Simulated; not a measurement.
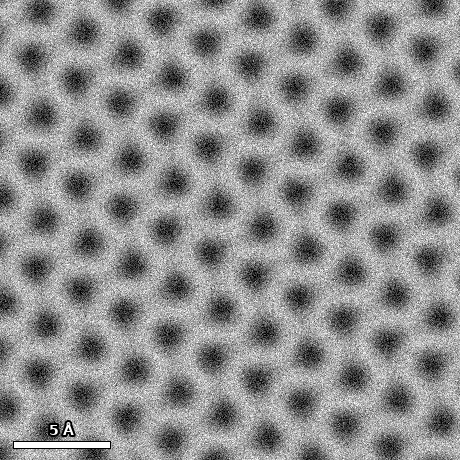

Phase-contrast TEM-like image of Ga (P6_3/mmc, No. 194) along [100]. Simulated in the weak-phase-object approximation with neutral-atom potentials: 80 kV, Cs = 40 µm, defocus −155 Å (negative is underfocus), defocus spread 8 Å, aperture 0.65 1/Å. Shot noise was added. Structure used: the geometry relaxed at fixed volume with DFT PBE, spin-orbit coupling, plane waves, PAW; the starting structure was generated, so it need not be a known form of this composition.

Do the atom columns appear dark or bright, and why?

Answer. Dark. With positive Cs and underfocus sin χ is negative over the pass band, so the strongest columns (Ga) come out darker than the background.

What point resolution do these settings give, and which lattice spacings pass?

Answer. About 1.5 Å (0.66 |Cs|^(1/4) λ^(3/4) with λ = 0.0418 Å). The spacings that carry visible contrast are {100} at 2.60 Å, {002} at 2.43 Å, {101} at 2.30 Å, {102} at 1.78 Å.

The PBE fixed-volume relaxation with spin-orbit coupling behind this (2 atoms in its input) took 38 s on 4 threads (processor not recorded). The program was a development build.
